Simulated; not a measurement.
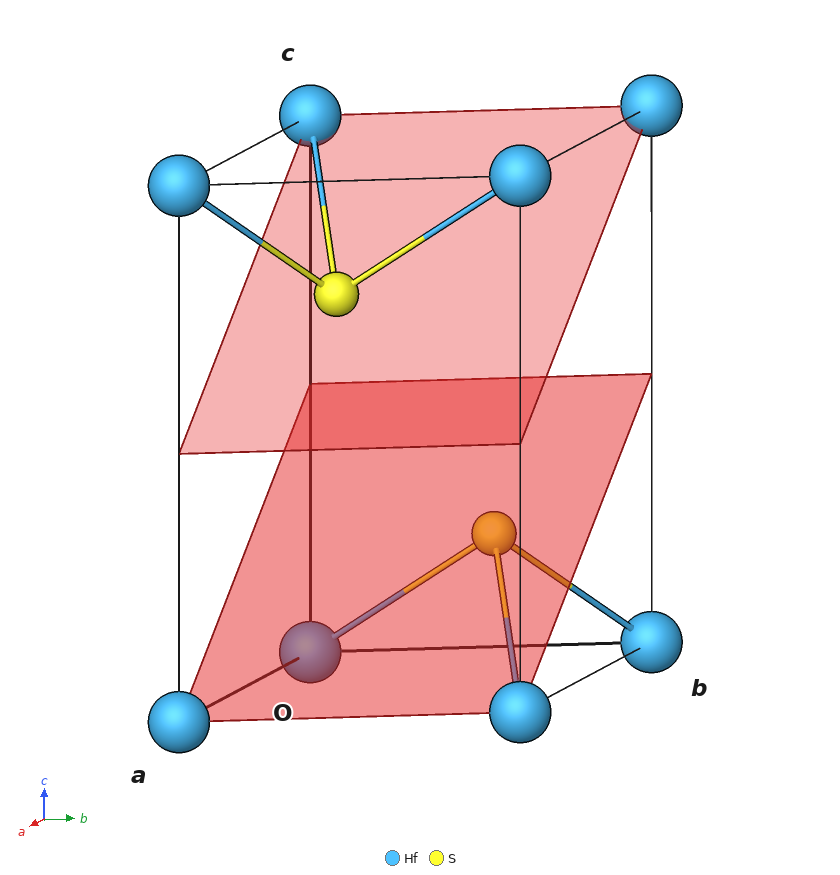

Crystal: HfS2, the end point of a relaxation with the program, DFT, PBE-D3(BJ), plane waves, PAW; the starting structure was generated, so it need not be a known form of this composition. Every member of one family of equally spaced planes, hx + ky + lz = a whole number, that cuts the unit cell is shaded (one member passes through the origin O, touching the cell only at an edge or corner). The drawing is computed from the coordinates (standard cell, symmetry found to 0.002 Å).

a = 3.610 Å, b = 3.610 Å, c = 5.767 Å, α = 90.00°, β = 90.00°, γ = 120.00°.

Which (hkl) family is drawn?

Answer. (1 0 2), in four indices (1 0 −1 2); the opposite sign names the same planes. The member next to the origin meets the axes a at 1, b never, c at 1/2.

What is the spacing?

Answer. d = 2.120 Å.

Which atoms of the cell lie in these planes (within 0.03 Å)?

Answer. The Hf atom.

The space group is No. 164, P-3m1. How many reflections hkl are equivalent to this one (itself included), and does it occur?

Answer. 6 reflections are equivalent in the Laue class -3m. The space group allows the reflection.

Time and hardware: the PBE-D3(BJ) relaxation behind this (3 atoms in its input) needed 9.8 s of wall time on 2 threads (processor not recorded). Command: `dft run input.yaml --threads 2 --pin off --max-ram 2211MiB --backend cpu --events-out ev --progress --plain --runs-dir out`. The program was a development build.
